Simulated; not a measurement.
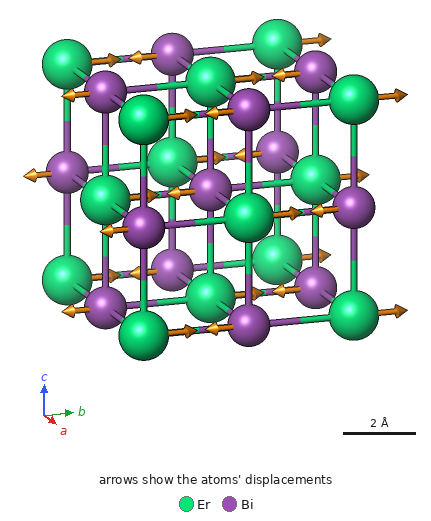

One vibrational mode of crystalline ErBi (a generated structure) at the zone centre. The orange arrows give the relative displacements of the atoms. Style: ball-and-stick. Shown: the conventional cell (4 times the calculation's cell), slightly off an axis. Lengths and directions refer to the drawn axes.

Computed with DFT PBE, scalar-relativistic, plane waves, PAW; 4f electrons in the core of a trivalent norm-conserving potential.

Input
```yaml
crystal:
  lattice:
    - [0.0, 3.1380021711, 3.1380021711]
    - [3.1380021711, 0.0, 3.1380021711]
    - [3.1380021711, 3.1380021711, 0.0]
  atoms:
    - { symbol: Er, position: [0.0, 0.0, 0.0] }
    - { symbol: Bi, position: [0.5, 0.5, 0.5] }
basis:
  ecutwfc: 770
kpoints:
  mp_grid: { grid: [16, 16, 16] }
hamiltonian:
  xc: pbe
  pseudopotentials:
    kind: paw
    paw: { Er: "pseudopotentials/pbe/nc/lanthanide_3plus/Er.nc.paw" }
scf:
  occupations: { method: fermi_dirac, width: 0.15 }
output:
  eigenvalues: true
phonons:
  method: dfpt
  eigenvectors: true
```

Command:
```bash
dft run input.yaml --threads 1 --pin off --max-ram 2560MiB --backend cpu --events-out ev --progress --plain --runs-dir out
```

The frequencies depend somewhat on the k-mesh and the smearing.

### Describe the mode and give its frequency.

This is the T₁u mode (triply degenerate; one member of the set is drawn) at 114 cm⁻¹, the only optical level, infrared-active by symmetry. The Er sublattice moves against the Bi sublattice, along b; the kinetic energy is shared as Er 56 %, Bi 44 %. In this calculation the crystal has no gap, so free carriers would screen its infrared response.

Run time: the PBE phonon run behind this needed 7.8 min on one thread of Arm Neoverse V1, with a peak memory of 2.4 GiB. The host was shared with other jobs. The program was a development build.
